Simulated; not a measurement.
System: Ga₂AsP, space group P-4m2 (No. 115) (cell built by us, not taken from a database).

Input of the run:
```
crystal:
  lattice:
    - [3.931328009, 0.0, 0.0]
    - [0.0, 3.931328009, 0.0]
    - [0.0, 0.0, 5.5531814488]
  atoms:
    - { symbol: P, position: [0.0, 0.0, 0.0] }
    - { symbol: Ga, position: [0.0, 0.5, 0.7585251827] }
    - { symbol: As, position: [0.5, 0.5, 0.5] }
    - { symbol: Ga, position: [0.5, 0.0, 0.2414748173] }
kpoints:
  mp_grid: { grid: [6, 6, 4] }
hamiltonian:
  xc: r2scan
scf:
  occupations: { method: fixed }
dielectric: {}
```

Command:
```bash
dft run input.yaml --threads 2 --pin off --max-ram 2211MiB --backend cpu --events-out ev --progress --plain --runs-dir out
```

Calculation: Born effective charges by linear response at the zone centre, in units of the proton charge, Cartesian axes of the given cell; DFT, r2SCAN, plane waves, PAW. Level: r2SCAN, no spin polarisation.

- periodic directions: 3
- potentials: PAW
- wave cutoff: 500 eV
- k mesh: 6×6×4

What does the calculation give for the mean Born effective charge of each atom? The cases: P; Ga 1; As; Ga 2.

The largest in size is that of P, −2.30 e, and the charges add up to 0.00 e. The diagonal components of each atom differ by at most 0.15 e. The Born charge xx, in e, is −2.346 for P, 2.164 for Ga 1, −1.949 for As and 2.131 for Ga 2. The Born charge zz, in e, is −2.198 for P, 2.147 for Ga 1, −2.095 for As and 2.147 for Ga 2.

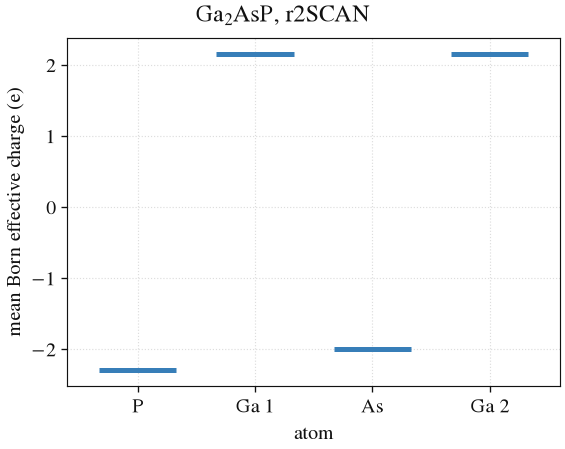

Timing: the run behind this (4 atoms in its input) took 5.2 min on 2 threads of Arm Neoverse N1. The host was shared with other jobs. The program was a development build.
